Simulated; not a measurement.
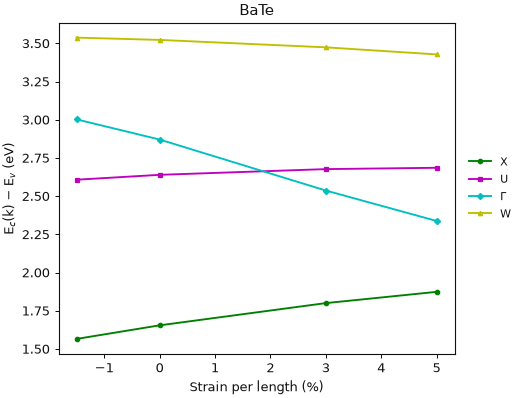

Lowest conduction level at each named k point, counted from the valence-band top at Γ. The names follow the standardised cell of this lattice; in reduced coordinates of the cell that was run, X is (0.5, 0, 0.5), U is (0.625, 0.25, 0.625) and W is (0.5, 0.25, 0.75).

System: rocksalt BaTe, space group Fm-3m, 2 atoms in the primitive cell, relaxed with r2SCAN; unstrained, cubic a = 7.065 Å. All lengths are scaled by the strain listed; symmetry fixes the atoms. Points keep the names and reduced coordinates of the unstrained primitive cell. PBE, built-in PAW set, no spin polarisation, no spin-orbit coupling, 6×6×6 k mesh, 420 eV cutoff, Fermi-Dirac smearing of 0.02 eV.

### How does each level move from −1.5 % to +5 %?

X rises by 0.30 eV, U rises by 0.08 eV, Γ falls by 0.66 eV and W falls by 0.11 eV.

### Which of these conduction levels is lowest, and does that change?

The lowest is the one at X, over the whole range, so among these points the gap stays indirect.

### How fast do the levels move with strain?

Straight lines through the points have slopes of +47 at X, +12 at U, −104 at Γ and −17 at W (meV for each 1 % of strain).

The values:
```
strain  X (eV)  U (eV)  Γ (eV)  W (eV)
−1.5 %    1.57    2.61    3.00    3.54
   0 %    1.65    2.64    2.87    3.52
  +3 %    1.80    2.68    2.54    3.47
  +5 %    1.87    2.69    2.34    3.43
```

Spin-orbit coupling is left out, which matters for Ba and Te. LDA, GGA and most meta-GGA functionals understate gaps.

Run times: 4 timed runs behind this (PBE single point; inputs of 2 atoms) needed 2.5 to 8.7 s of wall time each, on 2 threads of Arm Neoverse N1 (where recorded). Launch command: `dft run input.yaml --threads 2 --pin off --max-ram 2211MiB --backend cpu --events-out ev --progress --plain --runs-dir out`. Some hosts were shared, so the times are rough. The program was a development build.
